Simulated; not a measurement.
System CdHgTe₂ (space group P-4m2, No. 115); source of the atomic positions: coordinates from a relaxation with DFT, PBE, plane waves, PAW; the starting structure was generated, so it need not be a known form of this composition.

```yaml
crystal:
  lattice:
    - [4.69725, 0.00000, 0.00000]
    - [0.00000, 4.69725, 0.00000]
    - [0.00000, 0.00000, 6.62632]
  atoms:
    - { symbol: Cd, position: [0.00000, 0.00000, 0.00000] }
    - { symbol: Te, position: [0.00000, 0.50000, 0.24840] }
    - { symbol: Hg, position: [0.50000, 0.50000, 0.50000] }
    - { symbol: Te, position: [0.50000, 0.00000, 0.75160] }
```

Describe how the polyhedra about Hg are linked (bonds: Hg–Te below 3.2 Å).

Hg: HgTe4 tetrahedron, sharing corners with four neighbours.

They form layers of corner-sharing tetrahedra parallel to (001). Their corner atoms also have Cd as close neighbours (those links are not drawn).

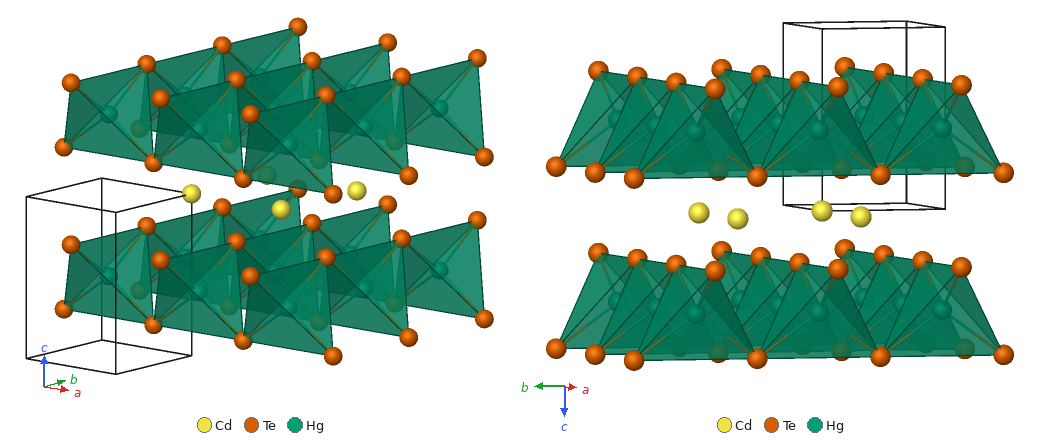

Polyhedra are drawn about Hg (bonds: Hg–Te below 3.2 Å); other atoms are plain spheres. Two views of the same piece.

Timing: the PBE relaxation behind this (4 atoms in its input) took 43 s on 2 threads of Intel Xeon Platinum 8259CL (Skylake/Cascade Lake). The command was `dft run input.yaml --threads 2 --pin off --max-ram 2211MiB --backend cpu --events-out ev --progress --plain --runs-dir out`. The host was shared, and the program was a development build.
